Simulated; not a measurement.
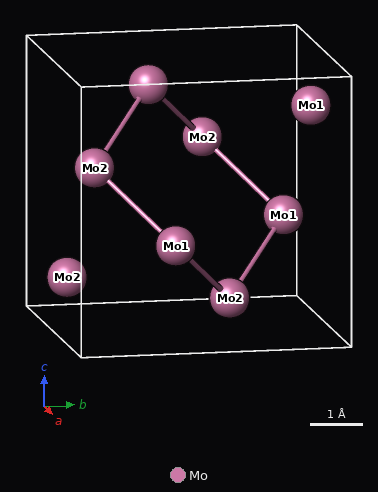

Fig. 1: The structure of run 1 (ball-and-stick view of the cell 4 times as large as that of the calculation, set on its symmetry axes, seen slightly off an axis; atoms are numbered from 1 in the order of the input). An atom can appear more than once, as a periodic image.

# Two runs on Mo

System: Mo (Fd-3m, 2 atoms in the cell).
Method of run 1: DFT, PBEsol, PAW with the program's default frozen-core files, scalar-relativistic, no spin polarisation.

The structure was built on a prototype by a generator; it need not be a known phase. Text and figures count atoms from 1; the logs count them from 0 in places.

## The input, run 1
```yaml
crystal:
  lattice:
    - [0.0, 2.6774993382, 2.6774993382]
    - [2.6774993382, 0.0, 2.6774993382]
    - [2.6774993382, 2.6774993382, 0.0]
  atoms:
    - { symbol: Mo, position: [-0.125, -0.125, -0.125] }
    - { symbol: Mo, position: [0.125, 0.125, 0.125] }
kpoints:
  mp_grid: { grid: [12, 12, 12] }
scf:
  occupations: { method: fermi_dirac, width: 0.08 }
hamiltonian:
  xc: pbesol
  pseudopotentials: { kind: paw }
output:
  forces: true
  stress: true
relax:
  f_tol: 0.005
  max_steps: 40
  cell: {}
```

Command:
```bash
dft run input.yaml --threads 1 --pin off --max-ram 2048MiB --backend cpu --events-out ev --progress --plain --runs-dir out
```

Hardware: 1 thread of Arm Neoverse V1, 24 GiB of memory available, shared host.

## Output, shortened to warnings, some set-up lines, iterations and results (run 1)
```
Basis set: ecut = 420 eV, 749 PW (Γ), exchange–correlation on 54×54×54 points (8 copies of the dense FFT grid, shifted against one another)
Symmetry: 48 space group operations
k-points: 72 of 1728
Initial density: superposition of atomic densities (neutral atoms: chi_scale 0, normalization atom), corrected by the library's trained network
[...]
SCF iter   1: F=—  HF=-9789.836628 eV  |F-HF|=—  |Δ(HF+E_count)|=         —  Δρ=8.74e-3  dr2=9.80e-3  ethr=1.77e-3  ⟨swp⟩=5.0  Hψ=6122  notcnv=0
SCF iter   2: F=—  HF=-9789.837765 eV  |F-HF|=—  |Δ(HF+E_count)|=   1.14e-3  Δρ=4.60e-3  dr2=2.43e-3  ethr=3.50e-5  ⟨swp⟩=1.7  Hψ=2208  notcnv=0
SCF iter   3: F=—  HF=-9789.838984 eV  |F-HF|=—  |Δ(HF+E_count)|=   1.22e-3  Δρ=5.42e-4  dr2=4.40e-5  ethr=8.66e-6  ⟨swp⟩=2.2  Hψ=1882  notcnv=0
SCF iter   4: F=—  HF=-9789.839027 eV  |F-HF|=—  |Δ(HF+E_count)|=   4.23e-5  Δρ=5.89e-5  dr2=7.86e-7  ethr=1.57e-7  ⟨swp⟩=2.9  Hψ=2360  notcnv=0
SCF iter   5: F=-9789.839028 eV  HF=-9789.839028 eV  |F-HF|=4.99e-8  |Δ(HF+E_count)|=   1.03e-6  Δρ=1.54e-5  dr2=6.16e-8  ethr=2.81e-9  ⟨swp⟩=2.1  Hψ=1601  notcnv=0
[... 32 lines ...]
SCF iter   6: F=-9790.191812 eV  HF=-9790.191812 eV  |F-HF|=3.64e-12  |Δ(HF+E_count)|=  1.82e-12  Δρ=9.27e-9  dr2=6.06e-14  ethr=1.00e-12  ⟨swp⟩=1.0  Hψ=1296  notcnv=0
SCF iter   7: F=-9790.191812 eV  HF=-9790.191812 eV  |F-HF|=0.00e0  |Δ(HF+E_count)|=  3.64e-12  Δρ=2.26e-9  dr2=1.76e-15  ethr=1.00e-12  ⟨swp⟩=1.0  Hψ=1296  notcnv=0
SCF iter   8: F=-9790.191812 eV  HF=-9790.191812 eV  |F-HF|=1.82e-12  |Δ(HF+E_count)|=  3.64e-12  Δρ=5.74e-10  dr2=1.54e-16  ethr=1.00e-12  ⟨swp⟩=2.2  Hψ=3747  notcnv=0
SCF 5 converged in 8 iterations: F = -9790.191812 eV  dr2 = 1.54e-16
relax step   5: F+E_penalty+E_count = -9790.19181190 eV  Δ(F+E_penalty+E_count) = -8.127e-4 eV  max|allowed force component| = 2.405e-16 eV/Å  Δτ_max = 0.0000 Å  P = +0.020 …
basis re-selected at this cell: Δ(F+E_penalty+E_count) = -8.127e-4 eV, ΔP = +0.022 GPa vs the last step (what re-selecting the basis moved, of the pressure what is left beyond the Pulay correction that the steps carried, after the strain that the cell walked since its last selection, with what the …
SCF converged after 8 iterations
Free energy (F): -9790.191812 eV
Harris-Foulkes:  -9790.191812 eV  (|F-HF|=1.82e-12)
Internal energy: -9790.136934 eV  (E = F + TS)
E sigma→0 (E₀):  -9790.164373 eV
Entropy (-TS):   -0.054878 eV (-27.439 meV/atom)
Fermi energy:    13.218222 eV
--- Per-component energies (eV) ---
  E_band       = -302.895703
  E_kinetic    = 885.512079
  E_local      = -2487.198380  (includes V_loc(G=0)·N_el)
  E_nonlocal   = 299.085784
  E_hartree    = 873.757792
  E_xc         = -361.522649
  E_vxc        = -452.676543  (∫ρ·V_xc dr)
  E_paw        = -6290.940393  (= ΣΔE_a)
  E_vpaw       = -295.134310  (= ΣTr[D̂ρ^β])
  E_aug_tail   = 0.000081  (compensation charges beyond the density's cutoff)
  E_ewald      = -2709.249847
  E_core_change = 0.418599  (= ΣΔE_core)
  E_smearing   = -0.054878  (= −TS)
  E_closure    = -0.000000  (closes the sum)
  Σ components = -9790.191812   (vs F -9790.191812, Δ=0.00e0)
--- Forces (eV/Å), atoms counted from 1 ---
  atom   1  Mo     0.00000000     0.00000000     0.00000000
  atom   2  Mo    -0.00000000    -0.00000000    -0.00000000
  max |Σ_I F_I| component: 1.11e-16 eV/Å
--- Stress (GPa, compression-positive) ---
        0.020124       0.000000       0.000000
        0.000000       0.020124      -0.000000
        0.000000      -0.000000       0.020124
  P = ⅓ Tr σ = 0.0201 GPa (0.201 kbar)
--- Relaxed structure (4 steps of the walk, 4 accepted, 1 SCFs on fresh bases) ---
  F+E_penalty+E_count = -9790.19181190 eV   max|allowed force component| = 2.405e-16 eV/Å   (the final SCF, on the basis selected at the relaxed cell)
  cell:  # Å, volume = 44.1783 Å³
    - [-3.0572232199175822e-33, 2.805818095047301, 2.805818095047301]
    - [2.805818095047301, 6.318261320970759e-33, 2.805818095047301]
    - [2.805818095047301, 2.805818095047301, 5.2991869142114136e-33]
  atoms:
    - { symbol: Mo, position: [-0.125, -0.125, -0.125] }
    - { symbol: Mo, position: [0.125, 0.125, 0.125] }
```

The input of run 2 differs as follows (lines with − go, lines with + come):
```diff
-  occupations: { method: fermi_dirac, width: 0.08 }
+  occupations: { method: methfessel_paxton, width: 0.2 }
+  write_density: true
+  write_potential: true
+  elf: true
+  volumetric_format: npy
+basis:
+  xc_grid: 4
```

Predict how the results change.

The energy of run 2 (smearing taken to zero) is 0.16 meV per atom lower, the joint effect of these numerical settings. The volume per atom goes from 22.09 to 22.06 Å³. The SCF takes 23 iterations over all geometry steps against 32.

## Output, shortened to warnings, some set-up lines, iterations and results (run 2)
```
Basis set: ecut = 420 eV, 749 PW (Γ), exchange–correlation on 108×108×108 points (64 copies of the dense FFT grid, shifted against one another)
Symmetry: 48 space group operations
k-points: 72 of 1728
Initial density: superposition of atomic densities (neutral atoms: chi_scale 0, normalization atom), corrected by the library's trained network
[...]
SCF iter   1: F=—  HF=-9789.813662 eV  |F-HF|=—  |Δ(HF+E_count)|=         —  Δρ=8.77e-3  dr2=9.80e-3  ethr=1.77e-3  ⟨swp⟩=5.0  Hψ=5805  notcnv=0
SCF iter   2: F=—  HF=-9789.814805 eV  |F-HF|=—  |Δ(HF+E_count)|=   1.14e-3  S|Δr|=    0.00e0  Δρ=4.61e-3  dr2=2.41e-3  ethr=3.50e-5  ⟨swp⟩=1.8  Hψ=2243  notcnv=0
SCF iter   3: F=—  HF=-9789.816032 eV  |F-HF|=—  |Δ(HF+E_count)|=   1.23e-3  S|Δr|=    0.00e0  Δρ=5.50e-4  dr2=4.52e-5  ethr=8.60e-6  ⟨swp⟩=2.2  Hψ=1911  notcnv=0
SCF iter   4: F=—  HF=-9789.816073 eV  |F-HF|=—  |Δ(HF+E_count)|=   4.13e-5  S|Δr|=    0.00e0  Δρ=5.81e-5  dr2=7.69e-7  ethr=1.62e-7  ⟨swp⟩=2.9  Hψ=2355  notcnv=0
SCF iter   5: F=-9789.816074 eV  HF=-9789.816074 eV  |F-HF|=4.54e-8  |Δ(HF+E_count)|=   9.80e-7  S|Δr|=    0.00e0  Δρ=1.46e-5  dr2=4.98e-8  ethr=3.57e-10  ⟨swp⟩=7.9  Hψ=7458  …
[... 23 lines ...]
SCF iter   3: F=—  HF=-9790.164464 eV  |F-HF|=—  |Δ(HF+E_count)|=   3.91e-6  S|Δr|=    0.00e0  Δρ=2.47e-6  dr2=1.25e-9  ethr=1.10e-9  ⟨swp⟩=2.0  Hψ=2309  notcnv=0
SCF iter   4: F=—  HF=-9790.164464 eV  |F-HF|=—  |Δ(HF+E_count)|=   2.09e-8  S|Δr|=    0.00e0  Δρ=5.19e-7  dr2=1.70e-10  ethr=4.47e-12  ⟨swp⟩=1.0  Hψ=1296  notcnv=0
SCF iter   5: F=-9790.164464 eV  HF=-9790.164464 eV  |F-HF|=3.64e-12  |Δ(HF+E_count)|=  2.18e-11  S|Δr|=    0.00e0  Δρ=1.44e-7  dr2=9.27e-12  ethr=1.00e-12  ⟨swp⟩=4.4  …
SCF 5 converged in 5 iterations: F = -9790.164464 eV  dr2 = 9.27e-12
relax step   5: F+E_penalty+E_count = -9790.16446439 eV  Δ(F+E_penalty+E_count) = -7.957e-4 eV  max|allowed force component| = 4.533e-16 eV/Å  Δτ_max = 0.0000 Å  P = +0.022 …
basis re-selected at this cell: Δ(F+E_penalty+E_count) = -7.957e-4 eV, ΔP = +0.021 GPa vs the last step (what re-selecting the basis moved, of the pressure what is left beyond the Pulay correction that the steps carried, after the strain that the cell walked since its last selection, with what the …
SCF converged after 5 iterations
Stability not checked: this state was not tested for a lower state beside it, because cold or Methfessel-Paxton smearing, or corrected tetrahedra, fill the levels in a way that the test cannot read (fill_not_monotonic; see scf.lower_state_search)
Free energy (F): -9790.164464 eV
Harris-Foulkes:  -9790.164464 eV  (|F-HF|=3.64e-12)
Internal energy: -9790.165359 eV  (E = F + TS)
E sigma→0 (E₀):  -9790.164688 eV
Entropy (-TS):   0.000895 eV (0.447 meV/atom)
Fermi energy:    13.259312 eV
--- Per-component energies (eV) ---
  E_band       = -302.158006
  E_kinetic    = 885.602531
  E_local      = -2485.438645  (includes V_loc(G=0)·N_el)
  E_nonlocal   = 299.120948
  E_hartree    = 873.222567
  E_xc         = -361.561393
  E_vxc        = -452.728571  (∫ρ·V_xc dr)
  E_paw        = -6290.956206  (= ΣΔE_a)
  E_vpaw       = -295.159397  (= ΣTr[D̂ρ^β])
  E_aug_tail   = 0.000081  (compensation charges beyond the density's cutoff)
  E_ewald      = -2710.573840
  E_core_change = 0.418599  (= ΣΔE_core)
  E_smearing   = 0.000895  (= −TS)
  E_closure    = -0.000000  (closes the sum)
  Σ components = -9790.164464   (vs F -9790.164464, Δ=0.00e0)
--- Forces (eV/Å), atoms counted from 1 ---
  atom   1  Mo     0.00000000     0.00000000     0.00000000
  atom   2  Mo    -0.00000000    -0.00000000    -0.00000000
  max |Σ_I F_I| component: 9.25e-17 eV/Å
--- Stress (GPa, compression-positive) ---
        0.022178      -0.000000       0.000000
       -0.000000       0.022178      -0.000000
        0.000000      -0.000000       0.022178
  P = ⅓ Tr σ = 0.0222 GPa (0.222 kbar)
--- Relaxed structure (4 steps of the walk, 4 accepted, 1 SCFs on fresh bases) ---
  F+E_penalty+E_count = -9790.16446439 eV   max|allowed force component| = 4.533e-16 eV/Å   (the final SCF, on the basis selected at the relaxed cell)
  cell:  # Å, volume = 44.1135 Å³
    - [2.3438711351319716e-33, 2.8044475802057858, 2.8044475802057858]
    - [2.8044475802057858, 1.12098184723703e-33, 2.8044475802057858]
[...]
```

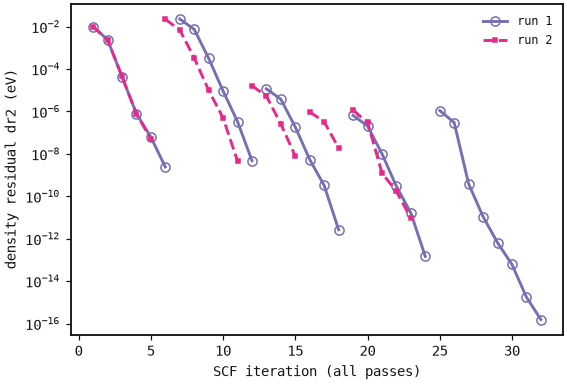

Fig. 2: Convergence of the two runs: density residual dr2 against the SCF iteration. A break in a curve parts two SCF passes. Run 1 takes 32 iterations in all, and run 2 takes 23.

## The two runs side by side

| quantity | run 1 | run 2 |
| --- | --- | --- |
| outcome | converged | converged |
| free energy per atom (eV) | −4895.0959 | −4895.0822 |
| energy per atom, smearing taken to zero (eV) | −4895.0822 | −4895.0823 |
| pressure (GPa) | 0.02 | 0.02 |
| volume per atom (Å³) | 22.09 | 22.06 |
| largest force (eV/Å) | 0.000 | 0.000 |
| SCF iterations | 32 | 23 |
| irreducible k-points | 72 | 72 |
| wall time (shared host) | 13 s | 14 s |

For run 2: These settings are looser than, or depart from, a standard set-up, so the numbers are not reference values for this system.
